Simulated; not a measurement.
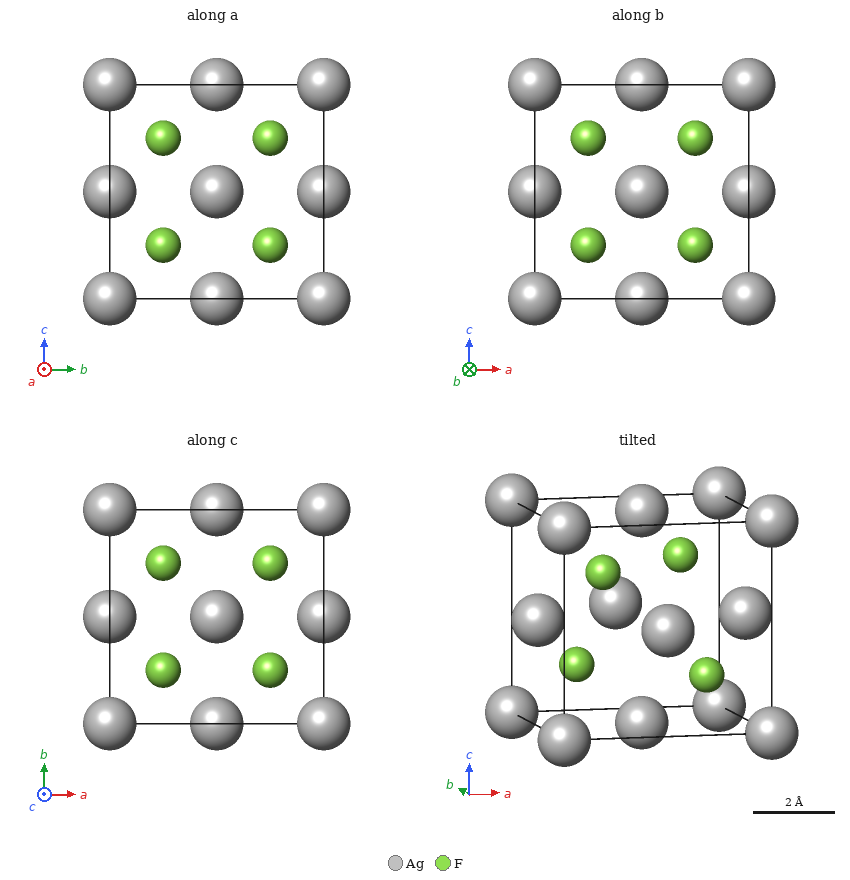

Figure: spheres-only view along the a axis, along the b axis, along the c axis and slightly off an axis. The box is the conventional unit cell; atoms on or close to its faces, edges and corners are drawn wherever they repeat.

Lattice parameters: a = 5.3484 Å, b = 5.3484 Å, c = 5.3484 Å, α = 90.000°, β = 90.000°, γ = 90.000°.

Reconstruct the structure as a CIF with its space group and independent sites.

Answer.
```cif
data_structure
_symmetry_space_group_name_H-M 'F -4 3 m'
_symmetry_Int_Tables_number 216
_cell_length_a 5.3484
_cell_length_b 5.3484
_cell_length_c 5.3484
_cell_angle_alpha 90.000
_cell_angle_beta 90.000
_cell_angle_gamma 90.000
_cell_volume 152.99
loop_
_atom_site_label
_atom_site_type_symbol
_atom_site_symmetry_multiplicity
_atom_site_Wyckoff_symbol
_atom_site_fract_x
_atom_site_fract_y
_atom_site_fract_z
_atom_site_occupancy
Ag1 Ag 4 a 0.0000 0.0000 0.0000 1
F1 F 4 d 0.2500 0.2500 0.7500 1
```

Starting structure: a structure type filled with these elements by a generator (whether the compound takes this form wasn't checked). Earlier steps of the study may have refined or changed the cell and positions. The program was used for an electronic-structure calculation on it.

Timing: the HSE06 single point behind this (2 atoms in its input) took 7.3 s (wall time) on 4 threads of Arm Neoverse N1, with a peak memory of 0.54 GiB. The command was `dft run input.yaml --threads 4 --pin off --max-ram 3686MiB --backend cpu --events-out ev --progress --plain --runs-dir out`. The host was shared, so the time is rough. The program was a development build.
